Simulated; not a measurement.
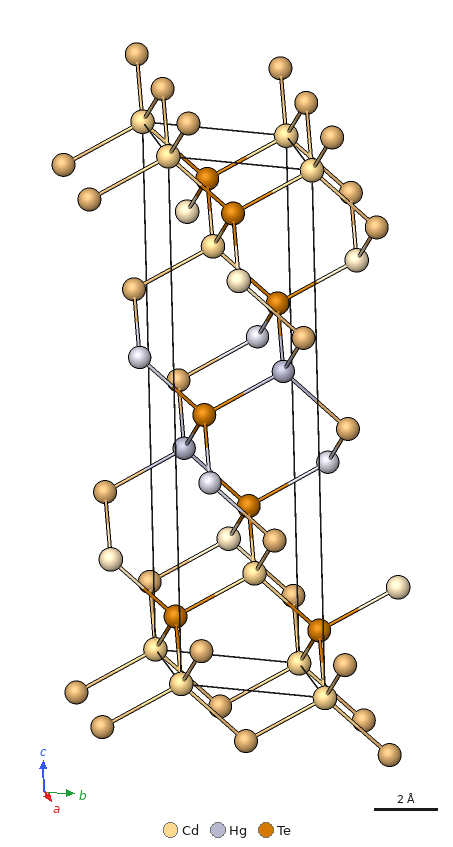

View slightly off an axis, drawn as a ball-and-stick model. The frame is the cell (the run's own, in a reduced setting); atoms at its boundary are shown with their periodic copies. The bonded neighbours beyond the faces are included, in fainter colours.

```xyz
10
Lattice="0.0000 -4.6932 0.0000 4.6932 0.0000 0.0000 -2.3466 2.3466 16.5663" Properties=species:S:1:pos:R:3 pbc="T T T"
Cd    2.3466   -2.3466    3.3004
Cd    0.0000    0.0000   13.2659
Cd    0.0000    0.0000    0.0000
Hg    0.0000    0.0000    6.6185
Hg    2.3466   -2.3466    9.9478
Te    2.3466    0.0000    4.9480
Te    0.0000   -2.3466    8.2831
Te    2.3466    0.0000   11.6182
Te    0.0000   -2.3466   14.9164
Te    0.0000   -2.3466    1.6498
```

Computational set-up: unnamed code, DFT PBE, scalar-relativistic, plane waves, PAW, E_cut = 420 eV, k-points about 0.16 Å⁻¹ apart, Gaussian smearing of 0.1 eV, no spin polarisation.

What charge does Bader's analysis assign to each element?

Cd +0.52 e; Hg +0.14 e; Te -0.52 to -0.13 e.

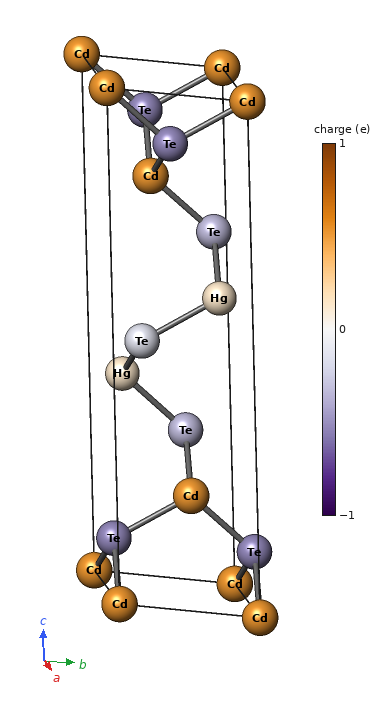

The atoms coloured by those charges.

Its origin is a structure type filled with these elements by a generator (whether the compound takes this form wasn't checked). Earlier steps of the study, as a rule a relaxation of our own, may have changed the cell and positions, so they can lie some per cent off the listed ones. It was run through an electronic-structure code as a DFT input.

Run time: the PBE single point behind this (10 atoms in its input) took 9 min of wall time on 4 threads of Intel Xeon Platinum 8375C (Ice Lake), with a peak memory of 7.1 GiB. Launch command: `dft run input.yaml --threads 4 --pin off --max-ram 8192MiB --backend cpu --events-out ev --progress --plain --runs-dir out`. The host was shared with other jobs. The program was a development build.
